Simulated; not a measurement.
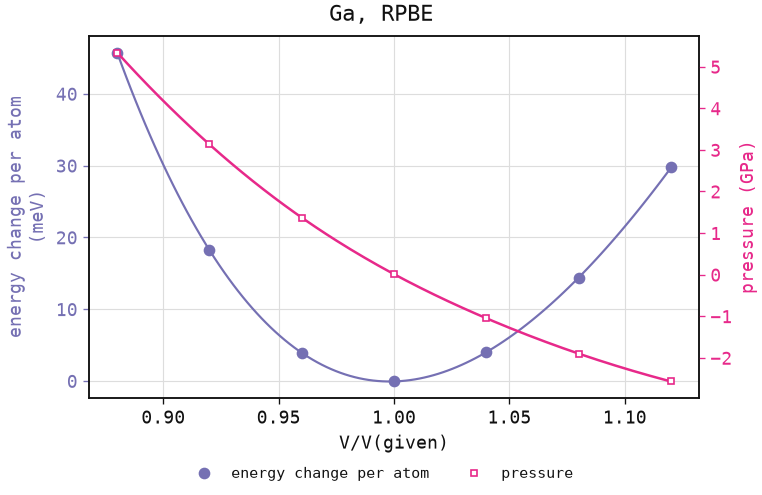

The plot gives the computed energy change per atom and pressure against V/V(given) for Ga, space group Fd-3m (No. 227).

Structure:
```
CELL_PARAMETERS angstrom
0.00000 2.98586 2.98586
2.98586 0.00000 2.98586
2.98586 2.98586 0.00000
ATOMIC_POSITIONS crystal
Ga 0.12500 0.12500 0.12500
Ga 0.87500 0.87500 0.87500
```

Calculation: plane-wave DFT, scalar-relativistic PAW made under PBE with cores redone for the functional, no dispersion; the given relaxed cell is scaled uniformly, energy at zero smearing counts from the unscaled cell, pressure at the given Fermi-Dirac smearing is positive in compression. Level: RPBE, no spin polarisation.

wave cutoff 420 eV; smearing width 0.1 eV; k mesh 10×10×10.

V(given) is 26.62 Å³/atom.

> Give the fitted equation-of-state parameters.

A third-order Birch–Murnaghan fit gives V0 = 26.57 Å³/atom, B0 = 30.5 GPa and B′ = 5.1.

> What does the pressure do across the range?

It falls from 5.34 GPa at V/V(given) 0.88 to −2.57 GPa at 1.12, and changes sign near 1.00.

Run times: 7 timed runs behind this (RPBE equation of state; inputs of 2 atoms) took 0.6 to 0.86 s of wall time each (median 0.65 s), on 2 threads of AMD EPYC 9R45 (Zen 5). The hosts were shared with other jobs. The program was a development build.
